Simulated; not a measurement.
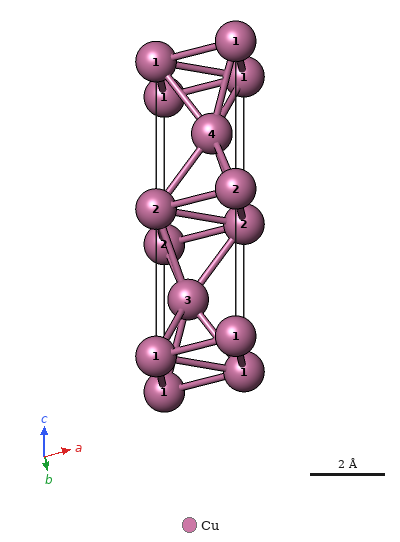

Fig. 1: The structure as given in the input (ball-and-stick view of the cell of the calculation, seen at an oblique angle; atoms are numbered from 1 in the order of the input). Near neighbours in the crystal (not all of them lie inside the picture): Cu has 12 Cu at 2.62 Å.

**Single-point calculation, with input and output: Cu**

The run: single-point calculation of Cu (P6₃/mmc, 4 atoms in the cell). Method and program: DFT, revPBE, plane waves (420 eV) with PAW, scalar-relativistic, no spin polarisation.

It belongs to a series of runs on one base structure; here: volume × 1.04. Figures and captions count atoms from 1; the log counts them from 0 in places.

**What the program printed**
```
Engine: dft, aarch64-unknown-linux-gnu
Pseudopotentials: kind: paw
Pseudopotential: Cu, paw, valence charge 19, recommended cutoff 420 eV (normal), [file]
Functional definition: revPBE
  parameter kappa = 1.245
  parameter beta = 0.06672455060314922
  exchange = pbe_x(kappa = kappa, mu = beta*pi^2/3)
  correlation = pbe_c(beta = beta)
Crystal: 4 atoms, lattice volume = 51.079 Å³
Basis set: ecut = 420 eV, 1019 PW (Γ)
Bands: 46, of which v1, the nominal top of the filled ones, is band 38 counted from 1 (37 counted from 0)
Symmetry: 24 space group operations
Space group: P63/mmc (ITA 194), of the structure as read, at distance tolerance 3.7e-5 Å
k-points: 90 of 1280
Non-local potential: Cu, projectors of the file, l = 0: 3, l = 1: 2, l = 2: 3, l = 3: 1
PAW form: soft (Blöchl's): semilocal exchange-correlation on the pseudo side does not see the compensation charge
PAW frozen core: Cu, regenerated for the run's functional, and the local potential with it (the file was generated under x = pbe(κ = 0.804, μ = 0.2195149727645171), c = pbe(β = 0.06672455060314922))
PAW one-centre angular grid: Cu, 590 points (default); XC on 64 Gauss nodes
Initial density: superposition of atomic densities (neutral atoms: chi_scale 0, normalization atom), corrected by the library's trained network
Initial wavefunctions: pseudopotential atomic-orbital guess
Functional: x = revpbe(κ = 1.245, μ = 0.2195149727645171), c = pbe(β = 0.06672455060314922)
SCF iter   1: F=—  HF=-26515.472080 eV  |F-HF|=—  |Δ(HF+E_count)|=         —  Δρ=6.60e-3  dr2=1.12e-2  ethr=1.77e-3  ⟨swp⟩=5.2  Hψ=12928  notcnv=0  defer=102
preconditioner: auto → Kerker (q_TF=auto, 2.915 Å⁻¹)  [metal: Δε(μ)=0.032 eV  Ē_g=10.242 eV  σ=0.100 eV  W_gap=0.08  n_scr=24 (ndim 8)  ℏωp=34.5 eV  f_vac=0.000  D(μ)=1.40/eV (n_scr^D=6)]
SCF iter   2: F=—  HF=-26515.470272 eV  |F-HF|=—  |Δ(HF+E_count)|=   1.81e-3  Δρ=1.02e-3  dr2=2.96e-4  ethr=1.47e-5  ⟨swp⟩=2.1  Hψ=6816  notcnv=0  defer=108
SCF iter   3: F=—  HF=-26515.470286 eV  |F-HF|=—  |Δ(HF+E_count)|=   1.47e-5  Δρ=8.08e-4  dr2=2.08e-4  ethr=3.90e-7  ⟨swp⟩=2.2  Hψ=7204  notcnv=0  defer=108
SCF iter   4: F=—  HF=-26515.470278 eV  |F-HF|=—  |Δ(HF+E_count)|=   8.06e-6  Δρ=9.96e-5  dr2=6.93e-6  ethr=2.73e-7  ⟨swp⟩=2.3  Hψ=5237  notcnv=0  defer=108
SCF iter   5: F=—  HF=-26515.470276 eV  |F-HF|=—  |Δ(HF+E_count)|=   2.36e-6  Δρ=4.37e-5  dr2=1.69e-6  ethr=9.11e-9  ⟨swp⟩=2.0  Hψ=5845  notcnv=0  defer=108
SCF iter   6: F=—  HF=-26515.470276 eV  |F-HF|=—  |Δ(HF+E_count)|=   9.90e-9  Δρ=3.56e-5  dr2=3.50e-7  ethr=2.23e-9  ⟨swp⟩=2.0  Hψ=5611  notcnv=0  defer=108
SCF iter   7: F=-26515.470276 eV  HF=-26515.470276 eV  |F-HF|=5.16e-8  |Δ(HF+E_count)|=   1.19e-7  Δρ=1.01e-5  dr2=6.11e-8  ethr=1.32e-10  ⟨swp⟩=11.2  Hψ=29239  notcnv=0
SCF 1 converged in 7 iterations: F = -26515.470276 eV  dr2 = 6.11e-8
  greatest PAW one-centre occupation: 1.000 electrons in one spin orbital (limit 2), on the Cu atom at site 1 (counted from 0), in its partial waves of l = 0
SCF converged after 7 iterations
Free energy (F): -26515.470276 eV
Harris-Foulkes:  -26515.470276 eV  (|F-HF|=5.16e-8)
Internal energy: -26515.424265 eV  (E = F + TS)
E sigma→0 (E₀):  -26515.447270 eV
Entropy (-TS):   -0.046011 eV (-11.503 meV/atom)
Fermi energy:    15.228692 eV
--- Per-component energies (eV) ---
  E_band       = -1538.064101
  E_kinetic    = 1195.491295
  E_local      = -16776.195487  (includes V_loc(G=0)·N_el)
  E_nonlocal   = 1562.797620
  E_hartree    = 7376.408939
  E_xc         = -355.736418
  E_vxc        = -458.358301  (∫ρ·V_xc dr)
  E_paw        = -6671.319646  (= ΣΔE_a)
  E_vpaw       = -1814.623369  (= ΣTr[D̂ρ^β])
  E_aug_tail   = 0.001088  (compensation charges beyond the density's cutoff)
  E_ewald      = -12846.751844
  E_core_change = -0.119813  (= ΣΔE_core)
  E_smearing   = -0.046011  (= −TS)
  E_closure    = 0.000000  (closes the sum)
  Σ components = -26515.470276   (vs F -26515.470276, Δ=0.00e0)
--- Stress (GPa, compression-positive) ---
       -4.562616       0.000000       0.000000
        0.000000      -4.562616       0.000000
        0.000000       0.000000      -4.494535
  P = ⅓ Tr σ = -4.5399 GPa (-45.399 kbar)
--- Band table (eV; the first three rows and the last of 90) ---
  k-point 0: bands = ["-97.2334", "-97.2312", "-97.2235", "-97.2214", "-54.5853", "-54.5495", "-54.5424", "-54.5190", "-54.5190", "-54.5158", "-54.5158", "-54.5077", "-54.5077", "-54.5065", "-54.5045", "-54.5045", "6.4420", "8.4593", "8.4657", "10.6007", "12.2693", "12.2724", "12.4687", "12.4687", "12.4759", "12.4759", "12.4879", "12.6367", "12.6367", "12.6623", "12.6623", "13.0860", "13.0860", "13.3039", "13.3039", "13.4457", "13.4457", "13.7002", "13.7002", "14.4331", "18.6556", "27.0534", "27.0540", "35.8006", "35.8873", "35.8873"]
  k-point 1: bands = ["-97.2333", "-97.2314", "-97.2233", "-97.2215", "-54.5834", "-54.5586", "-54.5333", "-54.5187", "-54.5187", "-54.5162", "-54.5162", "-54.5085", "-54.5073", "-54.5073", "-54.5047", "-54.5047", "6.5283", "7.7746", "9.2067", "10.5447", "12.2984", "12.3402", "12.4714", "12.4796", "12.4796", "12.4886", "12.4886", "12.6184", "12.6184", "12.6431", "12.6431", "13.1083", "13.1083", "13.2763", "13.2763", "13.4832", "13.4832", "13.6816", "13.6816", "14.0004", "19.3126", "24.7914", "29.4435", "35.8492", "35.9546", "35.9546"]
  k-point 2: bands = ["-97.2328", "-97.2321", "-97.2227", "-97.2220", "-54.5778", "-54.5693", "-54.5226", "-54.5181", "-54.5181", "-54.5171", "-54.5171", "-54.5140", "-54.5064", "-54.5064", "-54.5054", "-54.5054", "6.7852", "7.2055", "9.8821", "10.3347", "12.3612", "12.4255", "12.5077", "12.5077", "12.5169", "12.5169", "12.5844", "12.5844", "12.6001", "12.6001", "12.6184", "13.1611", "13.1611", "13.2144", "13.2220", "13.2220", "13.5571", "13.5571", "13.6300", "13.6300", "20.8113", "22.6904", "31.9294", "34.4506", "35.9896", "36.1481"]
  k-point 89: bands = ["-97.2244", "-97.2244", "-97.2166", "-97.2166", "-54.5693", "-54.5684", "-54.5647", "-54.5601", "-54.5569", "-54.5569", "-54.5462", "-54.5455", "-54.5327", "-54.5284", "-54.5257", "-54.5252", "11.5286", "11.5382", "11.5509", "11.5599", "11.7296", "11.7535", "11.7960", "11.8390", "12.2765", "12.3116", "12.3397", "12.3502", "12.9526", "12.9625", "13.2348", "13.2551", "13.5822", "13.6262", "13.7089", "13.7094", "17.4876", "17.7881", "19.0703", "19.1747", "19.3711", "19.7045", "21.3639", "21.9461", "23.0066", "23.4852"]
```

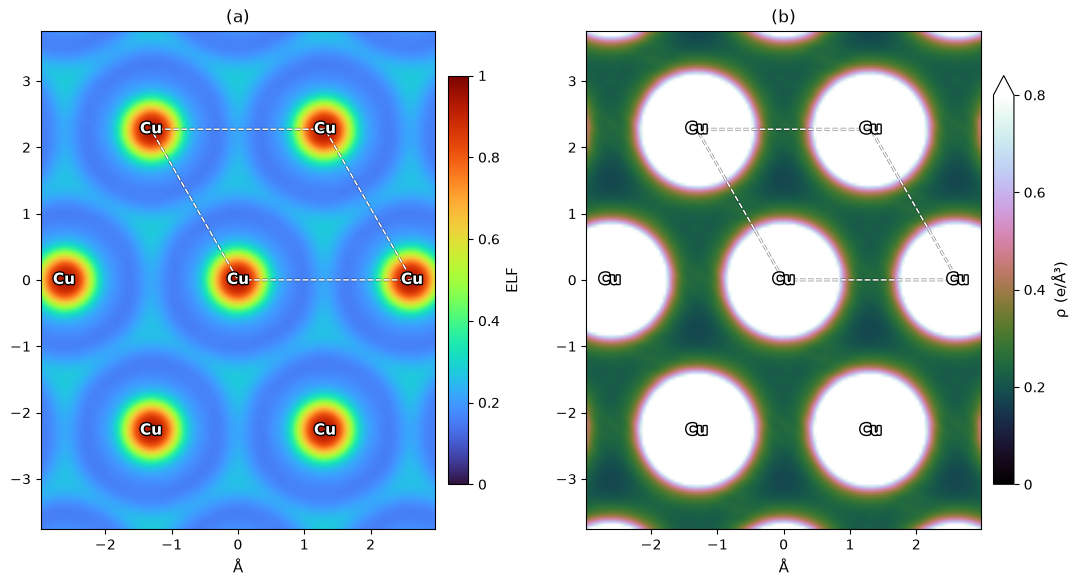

Fig. 2: (a) ELF; (b) valence pseudo-density on the (001) plane of the conventional cell. Atoms in the plane: Cu. Cu–Cu (2.62 Å): the density is about 0.25 e/Å³ at the midpoint; the ELF is about 0.20 at the midpoint (no shared electron pair). Away from the nuclei the density in this plane falls to 0.18 e/Å³ at its lowest. The strong features right at Cu lie inside the PAW spheres (semicore, d or f shells) and say nothing about bonding. The fields are those of the smooth PAW valence density.

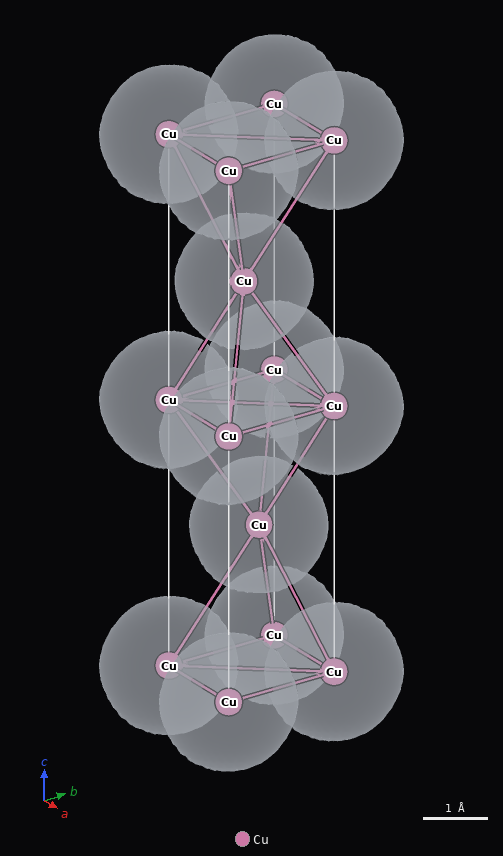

Fig. 3: Isosurface of the valence pseudo-density at 0.3 e/Å³ (grey), seen slightly off an axis. Sticks mark near contacts. The outline is the cell set on symmetry axes. At this value the density breaks into separate islands; it holds about 90 % of the electrons treated as valence (semicore included). It is pinched off along the Cu–Cu (2.62 Å) contacts. On the grid the lowest density along these lines, outside the cores, is 0.24 e/Å³ (Cu–Cu, 2.62 Å).

The run was set up as follows.

**Input**
```yaml
crystal:
  lattice:
    - [2.6238184473, 0.0, 0.0]
    - [-1.3119092237, 2.2722934303, 0.0]
    - [0.0, 0.0, 8.5672569852]
  atoms:
    - { symbol: Cu, position: [0.0, 0.0, 0.0] }
    - { symbol: Cu, position: [0.0, 0.0, 0.5] }
    - { symbol: Cu, position: [0.3333333333, 0.6666666667, 0.25] }
    - { symbol: Cu, position: [0.6666666667, 0.3333333333, 0.75] }
hamiltonian:
  xc: revpbe
  pseudopotentials:
    kind: paw
    paw:
      Cu: "pseudopotentials/Cu.paw"
basis:
  ecutwfc: 420
  fft_grid_basis: typed
kpoints:
  mp_grid: { grid: [16, 16, 5], shift: [0, 0, 0] }
magnetization:
  spin_polarized: false
scf:
  occupations: { method: fermi_dirac, width: 0.1 }
  lower_state_search: "off"
output:
  stress: true
  write_density: true
  write_potential: true
  elf: true
  volumetric_format: npy
```

Run as:
```bash
dft run input.yaml --threads 2 --pin off --max-ram 5120MiB --backend cpu --events-out ev --progress --plain --runs-dir out
```

**Results in brief**

- outcome: converged
- space group (tolerance 0.01 Å): P6₃/mmc (194)
- electrons treated: 76
- free energy: −26515.4703 eV
- Fermi energy: 15.229 eV
- pressure: −4.54 GPa
- hardware: 2 threads of Arm Neoverse V1, 24 GiB of memory available, shared host
- wall time: 6.9 s (CPU time 13 s)
- peak memory: 0.42 GiB
